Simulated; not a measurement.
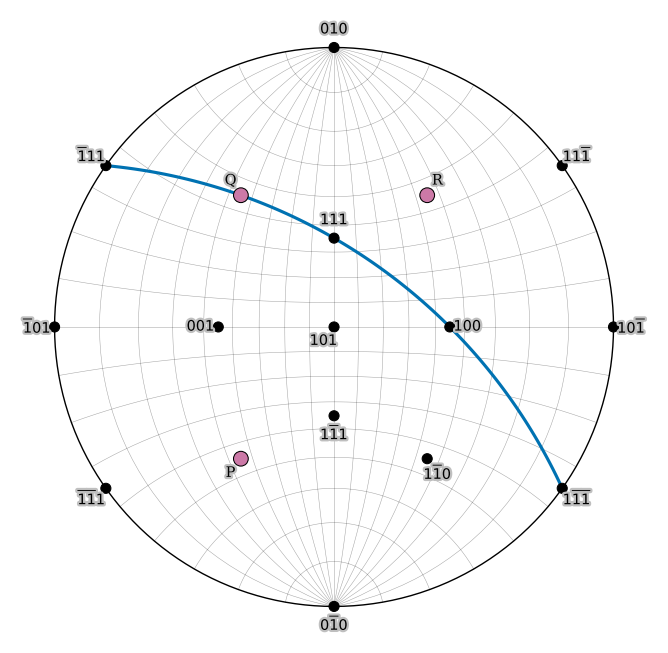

Stereographic projection of plane normals (upper hemisphere) centred on (1 0 1). Crystal: Te, the input geometry of an electronic-structure calculation (not necessarily at equilibrium); the starting structure was generated, so it need not be a known form of this composition. Geometry calculated from the standardised cell; symmetry tolerance 0.002 Å.

a = 6.013 Å, b = 6.013 Å, c = 6.013 Å, α = 90.00°, β = 90.00°, γ = 90.00°.

### Index the poles marked P, Q, R.

P is (0 −1 1), 60.0° from the centre; Q is (0 1 1), 60.0° from the centre; R is (1 1 0), 60.0° from the centre.

### Which zone does the coloured great circle trace?

The zone [0 1 −1]: its poles satisfy k − l = 0.

### What is the angle between the normals of (1 −1 −1) and (1 −1 1), and what are their d_hkl = 1/|g|?

70.5°; d = 3.472 Å and 3.472 Å.

Timing: the calculation behind this (8 atoms in its input) took 2.3 s of wall time on 4 threads (processor not recorded). The program was a development build.
